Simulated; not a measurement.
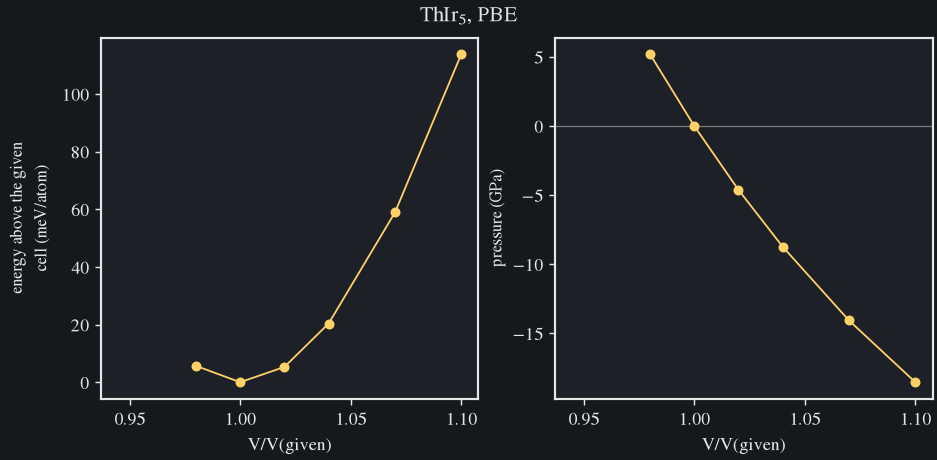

The figure shows the energy above the given cell and pressure against V/V(given) for ThIr₅, space group P6/mmm (No. 191) (cell built by us, not taken from a database).

Cell as given: a = 5.330 Å, b = 5.330 Å, c = 4.367 Å, α = 90.00°, β = 90.00°, γ = 120.00°; 6 atoms.

Method: plane-wave density functional theory, PAW datasets, Gaussian smearing 0.05 eV: equation of state, the given cell scaled in volume with shape and atoms relaxed at each volume (as far as symmetry leaves them free); third-order Birch-Murnaghan fit. Level: PBE, no spin polarisation.

- PAW set: soft_2
- wave cutoff: 420 eV
- k mesh: 6×6×8

V(given) is 17.91 Å³/atom.

The points at V/V(given) 0.945 and 0.960 are left out of the plot. What values does the calculation give there?

| V/V(given) | energy above the given cell (meV/atom) | pressure (GPa) |
| --- | --- | --- |
| 0.945 | 46 | 15.9 |
| 0.960 | 24 | 11.0 |

Wall time of the runs with 6 atoms in the input, where recorded: PBE fixed-volume relaxation (7 runs), 15 to 18 s each; PBE single point, 39 s. They ran on 4 threads of AMD EPYC 7R43 (Zen 3). Each time covers all that its run computed. The hosts were shared, so the times are rough. The program was a development build.
